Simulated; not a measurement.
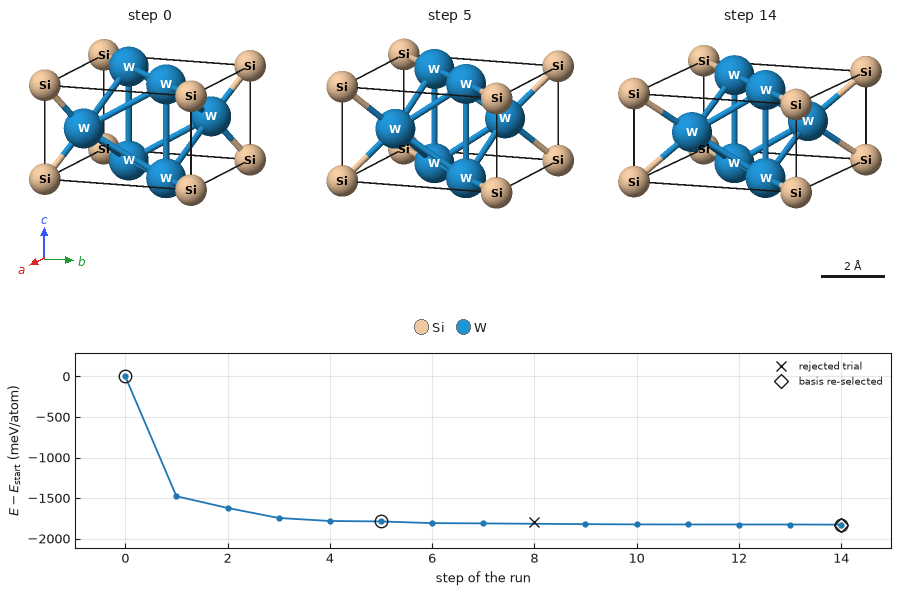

Frames of a relaxation of solid SiW4 (a generated structure, set up in Cmmm) (coarse preliminary run), marked on the history of the run. Style: ball-and-stick. Shown: the cell of the calculation, slightly off an axis.

The calculation used DFT PBE, scalar-relativistic, plane waves, PAW. Set-up: plane-wave cutoff 420 eV; k-point mesh 4 × 4 × 6; occupations gaussian; smearing width 0.1 eV; no spin polarisation; cell and atoms relaxed; force threshold 0.04 eV/Å; at most 70 steps.

What happens along the run?

Answer. Over 12 accepted moves (14 points after the start) the energy falls by 1827 meV per atom. Largest force component: 13 eV/Å at the start, 0.013 eV/Å at the end. The pressure goes from 65.60 to −0.03 GPa. The line search rejected the trial step at point 8 of the run, counted from 0. At 1 point the geometry stayed and the basis and grid were re-selected for the new cell (energy shift of 1.5 meV per atom at most each time). The largest moves relative to the cell, 0.49 Å, are those of W atoms. Si stays in place. The volume changes by +12.0 %, with a = b 4.982 → 5.463 Å (+9.6 %), c 3.085 → 2.891 Å (−6.3 %), γ 92.8° → 96.5°. Among the contacts that change: W–W 2.733 → 4.077 Å, W–W 2.844 → 3.470 Å, W–W 2.952 → 2.457 Å, Si–W 1.960 → 2.407 Å. Near contacts open, among them: W–W (2.73 → 4.08 Å). Among the angles between lasting bonds that change: W–Si–W 96.9° → 70.7°, W–Si–W 83.1° → 109.3°. The space group stays Cmmm (No. 65). Energy changes below include the shifts from bases selected anew. From step 0 to 5: W atoms move most (0.43 Å), volume +12.3 %, energy −1788 meV per atom. From step 5 to 14: W atoms move most (0.03 Å), volume −0.2 %, energy −39.3 meV per atom.

```tsv
step	E − E(0), meV/atom	largest force component, eV/Å	pressure, GPa	volume, Å³/atom	note
0	0.00	13.4078	65.60	15.301	
1	-1477.38	4.6599	13.90	16.240	
2	-1621.74	0.7468	29.79	15.345	
3	-1745.46	0.9499	7.67	16.489	
4	-1782.70	0.1921	-1.64	17.232	
5	-1788.18	0.1225	-0.61	17.180	
6	-1808.89	0.4918	2.12	17.059	
7	-1812.43	0.6760	3.71	16.956	
8	-1789.84	1.5152	-3.97	17.263	rejected
9	-1821.61	0.0972	-0.19	17.136	
10	-1824.61	0.4097	-0.61	17.136	
11	-1825.51	0.2201	-0.49	17.153	
12	-1825.92	0.0608	0.09	17.113	
13	-1825.96	0.0133	-0.12	17.142	
14	-1827.43	0.0126	-0.03	17.142	same geometry, new basis
```

The PBE cell relaxation behind this (5 atoms in its input) needed 74 s on one thread of Arm Neoverse V1, with a peak memory of 0.38 GiB. Command: `dft run input.yaml --threads 1 --pin off --max-ram 2560MiB --backend cpu --events-out ev --progress --plain --runs-dir out`. The host was shared with other jobs. The program was a development build.
